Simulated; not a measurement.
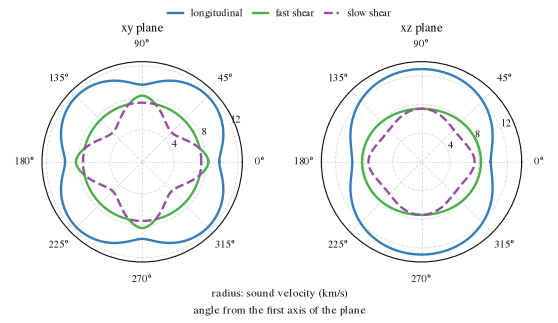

How it was computed, with an electronic-structure code: elastic stress-strain coefficients at zero temperature from small strains of the given cell, Voigt order xx yy zz yz xz xy, Cartesian axes of the cell vectors; plane waves with PAW datasets, Γ-centred k mesh. Level: PBE, no spin polarisation.

wave cutoff 420 eV; k mesh 6×6×8; occupations fixed; ions relaxed; strain amplitude 0.002.

Structure:
```
CELL_PARAMETERS angstrom
4.23619 0.00000 0.00000
0.00000 4.23619 0.00000
0.00000 0.00000 2.69044
ATOMIC_POSITIONS crystal
Si 0.00000 0.00000 0.50000
Si 0.50000 0.50000 0.00000
O 0.30698 0.30698 0.50000
O 0.19302 0.80698 0.00000
O 0.69302 0.69302 0.50000
O 0.80698 0.19302 0.00000
```

Sound velocities against the direction of travel in the xy and xz planes, from the elastic constants and the density for SiO₂, space group P4_2/mnm (No. 136) (cell built by us, not taken from a database).

Along x the longitudinal wave runs at 9.65 km/s and the transverse ones at 8.29 and 7.40 km/s; along y the longitudinal wave runs at 9.65 km/s and the transverse ones at 8.29 and 7.40 km/s; along z the longitudinal wave runs at 12.93 km/s and the transverse ones at 7.40 and 7.40 km/s; along x + y they run at 11.61, 7.40 and 5.20 km/s (density 4.13 g/cm³). Over all directions E runs from 300 to 583 GPa, a ratio of 1.94. E is 300 GPa along x, 300 GPa along y and 576 GPa along z, and 555 GPa along the body diagonal x + y + z. The Hill averages are K = 267 GPa and G = 199 GPa, Poisson's ratio 0.20; K/G = 1.34.

The PBE elastic-constant run behind this (6 atoms in its input) took 2.1 min on one thread of Intel Xeon Platinum 8375C (Ice Lake), with a peak memory of 0.43 GiB. The command was `dft run input.yaml --threads 1 --pin off --max-ram 2048MiB --backend cpu --events-out ev --progress --plain --runs-dir out`. The host was shared, so the time is rough. The program was a development build.
